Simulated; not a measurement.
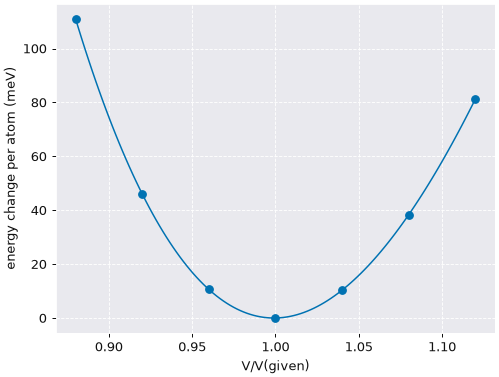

The figure shows the energy change per atom against V/V(given).

Calculation: plane-wave DFT, scalar-relativistic PAW made under PBE with cores redone for the functional, no dispersion; the given relaxed cell is scaled uniformly, energy at zero smearing counts from the unscaled cell, pressure at the given Fermi-Dirac smearing is positive in compression. Level: PBE, no spin polarisation.

### For which of these solids was it computed?
A. Ba, P6_3/mmc (No. 194), 63.7 Å³/atom
B. Pb, P6/mmm (No. 191), 32.2 Å³/atom
C. Zr, Fm-3m (No. 225), 23.2 Å³/atom

C, Zr: energy change per atom from 0 meV to 111 meV, V0 23.19 Å³/atom, B0 90.4 GPa. The others give: Pb, energy change per atom from 0.00 meV to 71.39 meV, V0 32.24 Å³/atom, B0 38.2 GPa; Ba, energy change per atom from 0.00 meV to 24.95 meV, V0 63.44 Å³/atom, B0 8.13 GPa.

Time and hardware: 21 timed runs behind this (PBE equation of state) needed 5.1 to 21 s of wall time each (median 8.7 s), on one thread (processor not recorded). The program was a development build.
